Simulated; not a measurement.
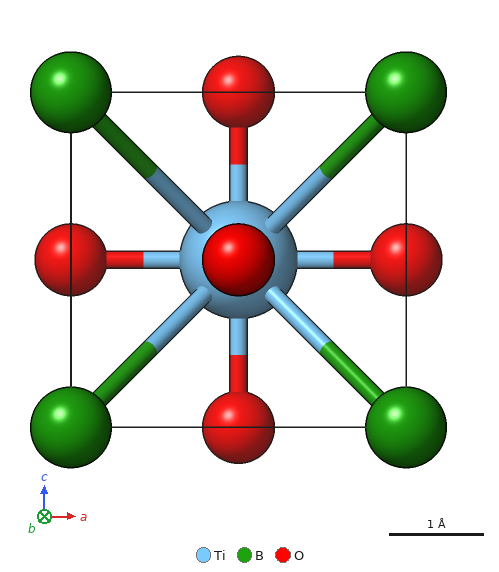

Solid TiBO3 (built on the cubic perovskite type) (coarse preliminary run), before the relaxation. The picture is a ball-and-stick view of the cell of the calculation, seen along the b axis.

Case: cubic perovskite type (Pm-3m, No. 221).

The calculation used DFT PBEsol, scalar-relativistic, plane waves, PAW.

Input file:
```yaml
crystal:
  lattice:
    - [3.5806562513, 0.0, 0.0]
    - [0.0, 3.5806562513, 0.0]
    - [0.0, 0.0, 3.5806562513]
  atoms:
    - { symbol: Ti, position: [0.5, 0.5, 0.5] }
    - { symbol: B, position: [0.0, 0.0, 0.0] }
    - { symbol: O, position: [0.0, 0.5, 0.5] }
    - { symbol: O, position: [0.5, 0.0, 0.5] }
    - { symbol: O, position: [0.5, 0.5, 0.0] }
basis:
  ecutwfc: 420
kpoints:
  mp_grid: { grid: [6, 6, 6] }
hamiltonian:
  xc: pbesol
scf:
  occupations: { method: gaussian, width: 0.1 }
  lower_state_search: "off"
output:
  forces: true
  stress: true
  eigenvalues: true
relax:
  adjacent_minimum: "off"
  f_tol: 0.04
  max_steps: 70
  cell: { stress_tol: 0.4 }
```

Launched with:
```bash
dft run input.yaml --threads 1 --pin off --max-ram 2560MiB --backend cpu --events-out ev --progress --plain --runs-dir out
```

Where does the relaxation end?

After 5 accepted moves (7 points after the start) the energy has fallen by 242 meV per atom. All forces vanish by symmetry, so only the cell relaxes. The pressure goes from 47.59 to 0.04 GPa. At 2 points the geometry stayed and the basis and grid were re-selected for the new cell (energy shift of 22.1 meV per atom at most each time). The atoms keep their places relative to the cell (all moves are under 0.005 Å). Cell: a = b = c 3.581 → 3.815 Å (+6.6 %). Volume +21.0 %. Some distances before and after: Ti1–B2 3.101 → 3.304 Å, Ti1–O3 1.790 → 1.908 Å. The space group stays Pm-3m (No. 221). Cost: 13 s on 1 thread of Arm Neoverse V1, on a shared host, peak memory 0.33 GiB.

Final geometry:

```
CELL_PARAMETERS angstrom
3.81542 0.00000 0.00000
0.00000 3.81542 0.00000
0.00000 0.00000 3.81542
ATOMIC_POSITIONS crystal
Ti 0.50000 0.50000 0.50000
B 0.00000 0.00000 0.00000
O 0.00000 0.50000 0.50000
O 0.50000 0.00000 0.50000
O 0.50000 0.50000 0.00000
```

The end point in the same view:

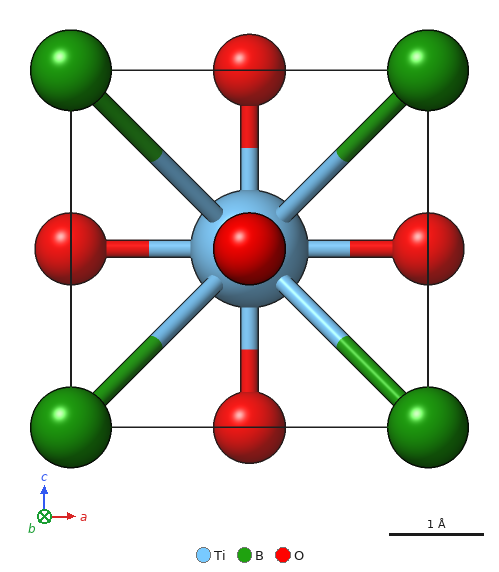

Limits of the set-up: an odd number of electrons was run without spin polarisation, which fails if the electron would localise.
